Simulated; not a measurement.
# Thickness series of a Cu/C/Cu junction, part 2 of 6

How fast does the current through Cu/C/Cu fall with each added layer? Both electrodes are Cu fcc(111); the barrier is C diamond(111) (whole bilayers). In the first transport cell, after relaxation, the nearest pair of electrode and barrier is Cu–C at 2.05 Å, along the normal, at the lower face and Cu–C at 2.05 Å, along the normal, at the upper one. All share a net of side 2.524 Å, which strains the lower electrode by -1.7 % and the barrier by +0.0 %, against typed lattice constants near PBE's. The first steps treat the bulk electrodes alone.

PBE DFT, plane waves, PAW files (the session's first sound run).

So far. Step 2 (Layer spacing of the electrode): Little changed from the start: no atom moved by 0.005 Å and no cell edge by 0.1 %.

### Step 3. Relaxing the interfaces

System of this step: Cu/C/Cu. The cell holds 16 atoms: 8 Cu and 8 C. Its edges and angles: a = 2.524 Å, b = 2.524 Å, c = 39.681 Å, α = 90.0°, β = 90.0°, γ = 120.0°. Vacuum lies along c.

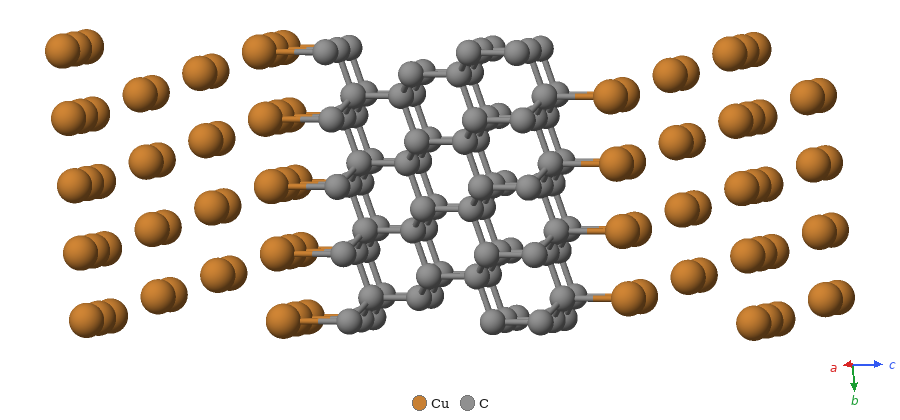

The cell of this step (copper orange, carbon grey). 2×4×1 cells are drawn. Some periodic images of atoms are drawn too.

The starting distances are typed guesses, too rough for a quantity that is exponential in distance. A short slab in vacuum serves: only the barrier and the layers next to it are taken over, and later cells can add or drop layers in the barrier's middle. The dipole correction removes the field that unlike faces would set up across the vacuum.

input.yaml

```yaml
crystal:
  lattice:
    - [2.524, 0.0, 0.0]
    - [-1.262, 2.1858481192, 0.0]
    - [0.0, 0.0, 39.6808501416]
  atoms:
    - { symbol: Cu, position: [0.0, 0.0, 0.2016085838] }
    - { symbol: Cu, position: [0.33333333, 0.66666667, 0.255040966] }
    - { symbol: Cu, position: [0.66666667, 0.33333333, 0.3084733482] }
    - { symbol: Cu, position: [0.0, 0.0, 0.3619057305] }
    - { symbol: C, position: [0.0, 0.0, 0.4155840159] }
    - { symbol: C, position: [0.33333333, 0.66666667, 0.4285710904] }
    - { symbol: C, position: [0.33333333, 0.66666667, 0.4675323138] }
    - { symbol: C, position: [0.66666667, 0.33333333, 0.4805193883] }
    - { symbol: C, position: [0.66666667, 0.33333333, 0.5194806117] }
    - { symbol: C, position: [0.0, 0.0, 0.5324676862] }
    - { symbol: C, position: [0.0, 0.0, 0.5714289096] }
    - { symbol: C, position: [0.33333333, 0.66666667, 0.5844159841] }
    - { symbol: Cu, position: [0.33333333, 0.66666667, 0.6380942695] }
    - { symbol: Cu, position: [0.66666667, 0.33333333, 0.6915266518] }
    - { symbol: Cu, position: [0.0, 0.0, 0.744959034] }
    - { symbol: Cu, position: [0.33333333, 0.66666667, 0.7983914162] }
kpoints:
  mp_grid: { grid: [12, 12, 1] }
scf:
  occupations: { method: fermi_dirac, width: 0.1 }
  max_iter: 150
hamiltonian:
  xc: pbe
efield:
  axis: 3
  dipole_correction: true
relax:
  f_tol: 0.04
  max_steps: 60
output:
  forces: true
```

On the command line:

```sh
$ dft run input.yaml --threads 4 --pin off --max-ram 12288MiB --backend cpu --events-out ev --progress --plain --runs-dir out
```

Numbers of over 12 decimals in the logs are rounded to 6 here.

The log of the run:

```text
[...]
Crystal: 16 atoms, lattice volume = 218.922 Å³
Basis set: ecut = 420 eV, 4315 PW (Γ), exchange–correlation on 36×36×540 points (8 copies of the dense FFT grid, shifted against one another)
Bands: 111, of which v1, the nominal top of the filled ones, is band 92 counted from 1 (91 counted from 0)
Symmetry: 6 space group operations
k-points: 19 of 144 (time reversal used)
[...]
SCF iter   1: F=—  HF=-55004.863637 eV  |F-HF|=—  |Δ(HF+E_count)|=         —  Δρ=2.05e-2  dr2=2.92e1  ethr=1.77e-3  p=0.000 e·Å  D=4.53e-13 V/Å  ΔV_dip=-0.00 eV  dr2_dipole=4.19e-7  V_vac-E_F(+/−)=5.19/5.19 eV  ⟨swp⟩=6.5  Hψ=8112  notcnv=0  defer=97
efield: sawtooth ramp at fractional position 0.9500 (placed from the atoms, in the widest stretch of the axis that holds none; the zero of the levels goes with the place), width 0.1000; the density the first Hamiltonian is built on has a dipole p = 0.000 e·Å; the dipole correction subtracts the counter field D = 4.53e-13 V/Å, which shifts the + side's vacuum level by -0.00 eV against the − side's; the planar-averaged density in the ramp window peaks in size at 9.2e-5 e/Å³
[...]
SCF iter   2: F=—  HF=-55005.269555 eV  |F-HF|=—  |Δ(HF+E_count)|=   4.06e-1  Δρ=3.06e-2  dr2=8.52e1  ethr=1.77e-3  p=0.000 e·Å  D=1.27e-5 V/Å  ΔV_dip=-0.00 eV  dr2_dipole=1.24e-5  V_vac-E_F(+/−)=4.19/4.19 eV  ⟨swp⟩=2.5  Hψ=2634  notcnv=0  defer=192  recentre
[...]
SCF iter  10: F=-55004.240121 eV  HF=-55004.240129 eV  |F-HF|=7.65e-6  |Δ(HF+E_count)|=   9.16e-6  Δρ=5.05e-5  dr2=1.41e-5  ethr=2.17e-8  p=0.000 e·Å  D=8.74e-8 V/Å  ΔV_dip=-0.00 eV  dr2_dipole=4.77e-10  V_vac-E_F(+/−)=4.90/4.90 eV  ⟨swp⟩=3.8  Hψ=8311  notcnv=0
SCF 1 converged in 10 iterations: F = -55004.240121 eV  dr2 = 1.41e-5
[...]
relax step   1: F+E_penalty+E_count = -55004.24012109 eV  Δ(F+E_penalty+E_count) = +0.000e0 eV  max|allowed force component| = 2.164e0 eV/Å  Δτ_max = 0.0000 Å  (10 SCF iters, dr2 threshold 4.00e-5 eV, accepted)
[...]
SCF iter   1: F=—  HF=-55004.559183 eV  |F-HF|=—  |Δ(HF+E_count)|=         —  Δρ=1.60e-2  dr2=5.43e-1  ethr=2.87e-4  p=0.000 e·Å  D=8.74e-8 V/Å  ΔV_dip=-0.00 eV  dr2_dipole=2.00e-9  V_vac-E_F(+/−)=4.82/4.82 eV  ⟨swp⟩=1.7  Hψ=7897  notcnv=0  defer=141
efield: sawtooth ramp at fractional position 0.9500 (handed on by an earlier solve), width 0.1000; the density the first Hamiltonian is built on has a dipole p = 0.000 e·Å; the dipole correction subtracts the counter field D = 8.74e-8 V/Å, which shifts the + side's vacuum level by -0.00 eV against the − side's; the planar-averaged density in the ramp window peaks in size at 3.5e-5 e/Å³
[...]
SCF iter   2: F=—  HF=-55004.535684 eV  |F-HF|=—  |Δ(HF+E_count)|=   2.35e-2  Δρ=1.83e-2  dr2=7.64e-1  ethr=2.87e-4  p=0.000 e·Å  D=2.57e-7 V/Å  ΔV_dip=-0.00 eV  dr2_dipole=8.00e-10  V_vac-E_F(+/−)=5.12/5.12 eV  ⟨swp⟩=2.9  Hψ=4059  notcnv=0  defer=141
[...]
SCF iter   9: F=-55004.416060 eV  HF=-55004.416088 eV  |F-HF|=2.80e-5  |Δ(HF+E_count)|=   2.06e-6  Δρ=9.86e-5  dr2=3.38e-5  ethr=2.86e-8  p=0.000 e·Å  D=8.60e-8 V/Å  ΔV_dip=-0.00 eV  dr2_dipole=4.69e-12  V_vac-E_F(+/−)=4.90/4.90 eV  ⟨swp⟩=4.1  Hψ=6576  notcnv=0
SCF 2 converged in 9 iterations: F = -55004.416060 eV  dr2 = 3.38e-5
relax step   2: F+E_penalty+E_count = -55004.41605993 eV  Δ(F+E_penalty+E_count) = -1.759e-1 eV  max|allowed force component| = 7.916e-1 eV/Å  Δτ_max = 0.1034 Å  (9 SCF iters, dr2 threshold 1.00e-4 eV, accepted)
SCF iter   1: F=—  HF=-55004.466419 eV  |F-HF|=—  |Δ(HF+E_count)|=         —  Δρ=5.33e-3  dr2=9.12e-2  ethr=3.01e-4  p=0.000 e·Å  D=8.60e-8 V/Å  ΔV_dip=-0.00 eV  dr2_dipole=4.29e-11  V_vac-E_F(+/−)=4.88/4.88 eV  ⟨swp⟩=4.5  Hψ=4625  notcnv=0  defer=162
[...]
SCF iter   8: F=-55004.448886 eV  HF=-55004.448898 eV  |F-HF|=1.17e-5  |Δ(HF+E_count)|=   8.67e-7  Δρ=7.37e-5  dr2=1.53e-5  ethr=2.13e-8  p=0.000 e·Å  D=4.11e-9 V/Å  ΔV_dip=-0.00 eV  dr2_dipole=2.95e-12  V_vac-E_F(+/−)=4.90/4.90 eV  ⟨swp⟩=5.0  Hψ=7091  notcnv=0
SCF 3 converged in 8 iterations: F = -55004.448886 eV  dr2 = 1.53e-5
[...]
relax step   3: F+E_penalty+E_count = -55004.44888627 eV  Δ(F+E_penalty+E_count) = -3.283e-2 eV  max|allowed force component| = 2.864e-1 eV/Å  Δτ_max = 0.0378 Å  (8 SCF iters, dr2 threshold 3.92e-5 eV, accepted)
[...]
relax step   4: F+E_penalty+E_count = -55004.45293635 eV  Δ(F+E_penalty+E_count) = -4.050e-3 eV  max|allowed force component| = 7.228e-2 eV/Å  Δτ_max = 0.0107 Å  (7 SCF iters, dr2 threshold 1.07e-5 eV, accepted)
SCF iter   1: F=—  HF=-55004.453728 eV  |F-HF|=—  |Δ(HF+E_count)|=         —  Δρ=6.45e-4  dr2=3.04e-3  ethr=6.34e-6  p=-0.000 e·Å  D=-6.63e-9 V/Å  ΔV_dip=0.00 eV  dr2_dipole=2.47e-12  V_vac-E_F(+/−)=4.90/4.90 eV  ⟨swp⟩=2.1  Hψ=3810  notcnv=0  defer=170
[...]
SCF iter   9: F=-55004.453361 eV  HF=-55004.453361 eV  |F-HF|=7.16e-9  |Δ(HF+E_count)|=   1.28e-7  Δρ=4.41e-6  dr2=6.50e-8  ethr=5.43e-11  p=-0.000 e·Å  D=-1.07e-9 V/Å  ΔV_dip=0.00 eV  dr2_dipole=9.44e-13  V_vac-E_F(+/−)=4.90/4.90 eV  ⟨swp⟩=3.3  Hψ=8138  notcnv=0
SCF 5 converged in 9 iterations: F = -55004.453361 eV  dr2 = 6.50e-8
relax step   5: F+E_penalty+E_count = -55004.45336134 eV  Δ(F+E_penalty+E_count) = -4.250e-4 eV  max|allowed force component| = 8.948e-3 eV/Å  Δτ_max = 0.0049 Å  (9 SCF iters, accepted)
SCF converged after 9 iterations
Free energy (F): -55004.453361 eV
[...]
Internal energy: -55004.283559 eV  (E = F + TS)
E sigma→0 (E₀):  -55004.368460 eV
Entropy (-TS):   -0.169803 eV (-10.613 meV/atom)
Fermi energy:    8.200750 eV
Dipole field:    D = -0.000001 V/Å  (p = -0.000002 e·Å, saw-weighted, corrected)
Work function:   Φ+ = 4.9023 eV   Φ− = 4.9022 eV
Levels:          The Fermi level and band energies are counted from a zero that moves with the ramp; work functions are not
[...]
--- Forces (eV/Å), atoms counted from 1 ---
  atom   1  Cu    -0.00000000     0.00000000    -0.00211738
  atom   2  Cu     0.00000000    -0.00000000     0.00052050
  atom   3  Cu     0.00000000     0.00000000     0.00346955
  atom   4  Cu     0.00000000    -0.00000000    -0.00127036
  atom   5  C      0.00000000    -0.00000000    -0.00101559
  atom   6  C      0.00000000     0.00000000    -0.00225633
  atom   7  C     -0.00000000    -0.00000000    -0.00894785
  atom   8  C      0.00000000     0.00000000     0.00607144
  atom   9  C      0.00000000    -0.00000000    -0.00607122
  atom  10  C      0.00000000     0.00000000     0.00894750
  atom  11  C      0.00000000    -0.00000000     0.00225722
  atom  12  C      0.00000000     0.00000000     0.00101502
  atom  13  Cu     0.00000000     0.00000000     0.00127016
  atom  14  Cu     0.00000000    -0.00000000    -0.00346940
  atom  15  Cu     0.00000000     0.00000000    -0.00052046
  atom  16  Cu     0.00000000     0.00000000     0.00211734
  max |Σ_I F_I| component: 1.51e-7 eV/Å
--- Relaxed structure (5 steps of the walk, 5 accepted, 0 SCFs on fresh bases) ---
  F+E_penalty+E_count = -55004.45336134 eV   max|allowed force component| = 8.948e-3 eV/Å
  atoms:
    - { symbol: Cu, position: [-1.8503717059853013e-17, -2.9490299091605714e-17, 0.205181] }
    - { symbol: Cu, position: [0.333333, 0.666667, 0.258085] }
    - { symbol: Cu, position: [0.666667, 0.333333, 0.311177] }
[...]
- { symbol: C, position: [-1.8503717059853013e-17, -2.9490299091605714e-17, 0.416201] }
    - { symbol: C, position: [0.333333, 0.666667, 0.427389] }
    - { symbol: C, position: [0.333333, 0.666667, 0.467713] }
    - { symbol: C, position: [0.666667, 0.333333, 0.480236] }
    - { symbol: C, position: [0.666667, 0.333333, 0.519764] }
[...]
- { symbol: C, position: [0.333333, 0.666667, 0.583799] }
    - { symbol: Cu, position: [0.333333, 0.666667, 0.635471] }
    - { symbol: Cu, position: [0.666667, 0.333333, 0.688823] }
[...]
- { symbol: Cu, position: [0.333333, 0.666667, 0.794819] }
```

Elapsed: 32 s, on 4 threads of Intel Xeon Platinum 8488C (Sapphire Rapids), shared host; peak memory 1 GiB.

Relaxation path:

```csv
step,energy less that of the first step (eV),largest force component (eV/Å)
1,0.0000,2.1636
2,-0.1759,0.7916
3,-0.2088,0.2864
4,-0.2128,0.0723
5,-0.2132,0.0089
```

Forces are held to the 6 operations that the run works with; a distortion that breaks them can't arise in this run.

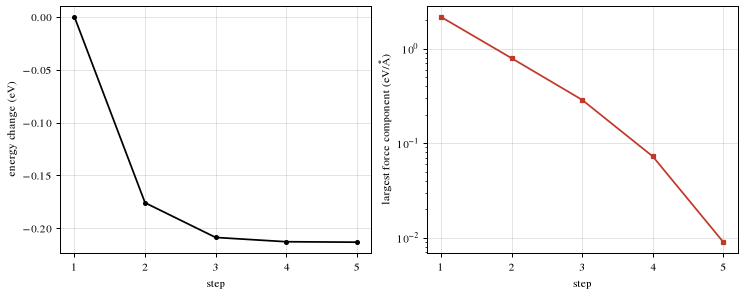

Energy and largest force along the relaxation.

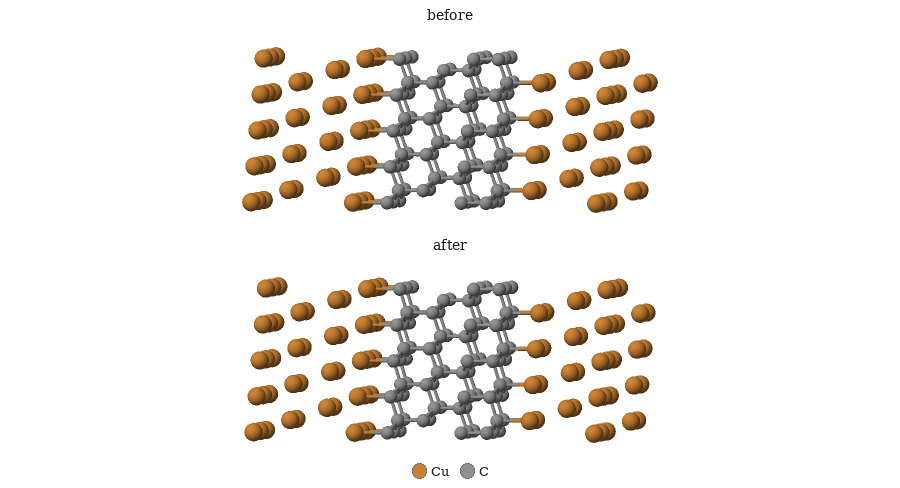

The structure before and after the relaxation, drawn at the same scale.

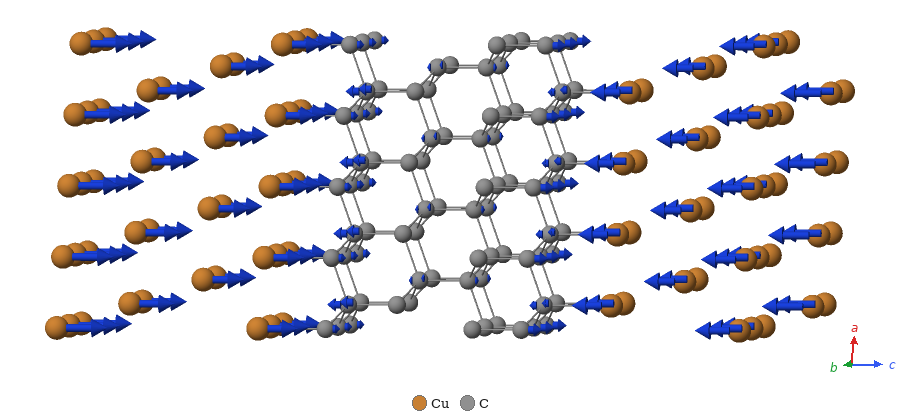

Displacements in the relaxation, exaggerated; the longest in the cell stands for 0.14 Å. 4×2×1 cells are drawn. Some periodic images of atoms are drawn too.

The atoms that moved most (Å):

```csv
atom,dx,dy,dz,length
Cu1,0.000,0.000,0.142,0.142
Cu16,0.000,0.000,-0.142,0.142
Cu2,0.000,0.000,0.121,0.121
Cu15,0.000,0.000,-0.121,0.121
Cu14,0.000,0.000,-0.107,0.107
Cu3,0.000,0.000,0.107,0.107
Cu4,0.000,0.000,0.104,0.104
Cu13,0.000,0.000,-0.104,0.104
```

Numbers from this step:

```
free energy               : -55004.4534 eV
Fermi energy              : 8.201 eV
work function, upper face : 4.902 eV
work function, lower face : 4.902 eV
dipole moment             : -1.51e-6 e·Å
dipole field              : -1.25e-6 V/Å
```

The largest force component on a free atom ends at 0.0089 eV/Å. The work functions of the outer faces are 4.90 and 4.90 eV.

(Continued in part 3 of 6.)

[Logs are printed without paths, hosts, clocks, repeated set-up lines and the standing remarks that a program may print on its own settings, such as how far it seeks lower states.]

[Hosts, paths, dates, database ids (printed as entryN), source tags and the programs' standing remarks are cut or masked in the printed files.]
